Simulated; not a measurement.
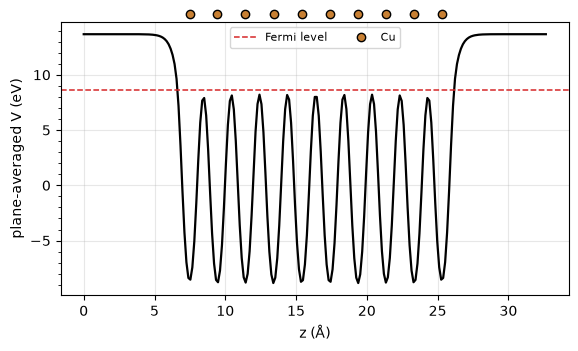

*Cu (slab). Plane average of the electrostatic potential (local pseudopotential plus Hartree) felt by an electron across the slab. Circles mark the heights of the atoms.*

Computed without spin polarisation.

These are results of DFT LDA, scalar-relativistic, plane waves, PAW, not measurements.

Core electrons are frozen (PAW), and the valence fields are smoothed inside the atomic spheres.

Read off the work function of this surface.

Answer. The potential is flat in the vacuum, 5.09 eV above the Fermi level; this is the work function, the same on both faces.

How thick is the slab, and how wide the vacuum?

Answer. The outermost nuclei are 17.8 Å apart, in 10 atomic planes; the rest of the cell's height, 15.0 Å, is vacuum.

Time and hardware: the LDA relaxation behind this (10 atoms in its input) took 74 s of wall time on 8 threads of Arm Neoverse N1, with a peak memory of 1.4 GiB. The host was shared, and the program was a development build.
